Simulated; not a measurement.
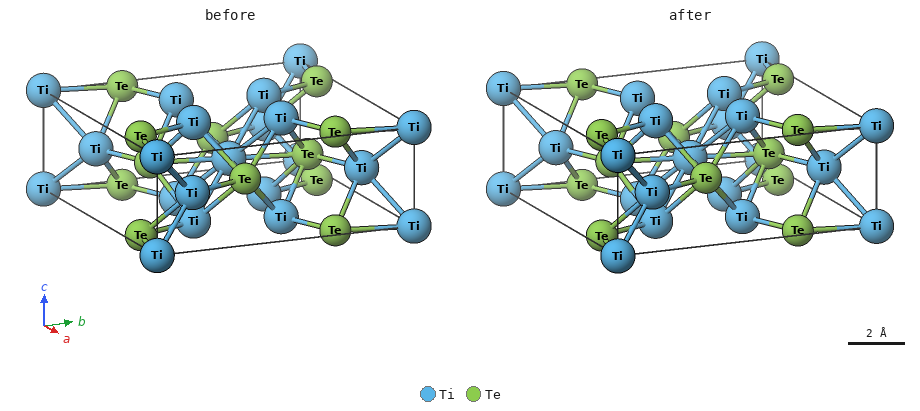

The structure of crystalline Ti₅Te₄ (a generated structure, set up in I4/m) before (left) and after (right) a relaxation, at one scale.

The picture is a ball-and-stick view of the conventional cell (2 times the calculation's cell), seen slightly off an axis. Lengths and directions refer to the drawn axes.

The start is a swapped structure.

The calculation used DFT, PAW plane waves, r2SCAN. (plane-wave cutoff 500 eV; k-point mesh 5 × 5 × 5; occupations fermi dirac; smearing width 0.1 eV; no spin polarisation; cell and atoms relaxed; force threshold 0.03 eV/Å; at most 80 steps)

> Describe what moved and what it gained.

The largest moves relative to the cell, 0.038 Å, are those of Ti atoms. Largest moves by element: Ti 0.038 Å, Te 0.025 Å. Cell: a = b 10.138 → 10.205 Å (+0.7 %), c 3.685 → 3.756 Å (+1.9 %). Volume +3.3 %. Near-neighbour distances that change, for instance: Te–Ti 2.730 → 2.784 Å, Te–Ti 2.749 → 2.795 Å, Ti–Ti 2.930 → 2.942 Å. Among the angles between lasting bonds that change: Ti–Te–Ti 82.8° → 84.9°. The space group stays I4/m (No. 87). The energy falls by 8.5 meV per atom in 2 accepted moves (4 points after the start). The largest force component goes from 0.34 to 0.0084 eV/Å. Pressure: 2.46 GPa at the start and −0.01 GPa at the end. The line search rejected the trial step at point 1 of the run, counted from 0. The SCF was repeated once at an unchanged geometry on a basis and grid sized afresh for the cell, which shifted the energy by 0.3 meV per atom at most.

Run time: the run behind this (9 atoms in its input) needed 3 min of wall time on 2 threads of Arm Neoverse V1. Command: `dft run input.yaml --threads 2 --pin off --max-ram 3584MiB --backend cpu --events-out ev --progress --plain --runs-dir out`. The host was shared, and the program was a development build.
